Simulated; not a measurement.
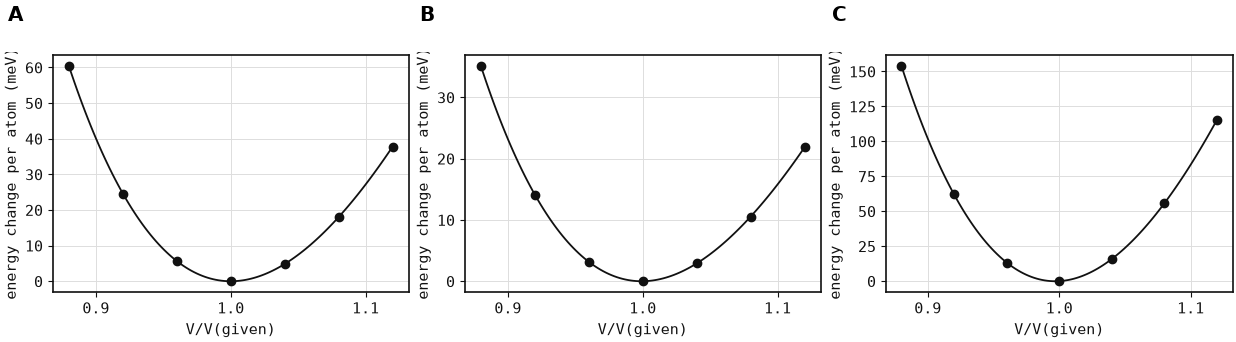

Each panel shows the energy change per atom against V/V(given) for one of these solids: Nb, Fm-3m (No. 225), 19.5 Å³/atom; Pb, Pm-3m (No. 221), 37.4 Å³/atom; Tl, Pm-3m (No. 221), 38.7 Å³/atom.

Calculation: plane-wave DFT, scalar-relativistic PAW made under PBE with cores redone for the functional, no dispersion; the given relaxed cell is scaled uniformly, energy at zero smearing counts from the unscaled cell, pressure at the given Fermi-Dirac smearing is positive in compression. Level: BLYP, no spin polarisation.

**Which panel belongs to which solid?**

A is Pb (energy change per atom from 0.00 meV to 60.40 meV, V0 37.42 Å³/atom, B0 28 GPa); B is Tl (energy change per atom from 0.00 meV to 35.11 meV, V0 38.62 Å³/atom, B0 15.7 GPa); C is Nb (energy change per atom from 0 meV to 154 meV, V0 19.44 Å³/atom, B0 151 GPa).

Timing: 21 timed runs behind this (BLYP equation of state) took 0.79 to 2.2 s of wall time each (median 1.1 s), on 2 threads (processor not recorded). The program was a development build.
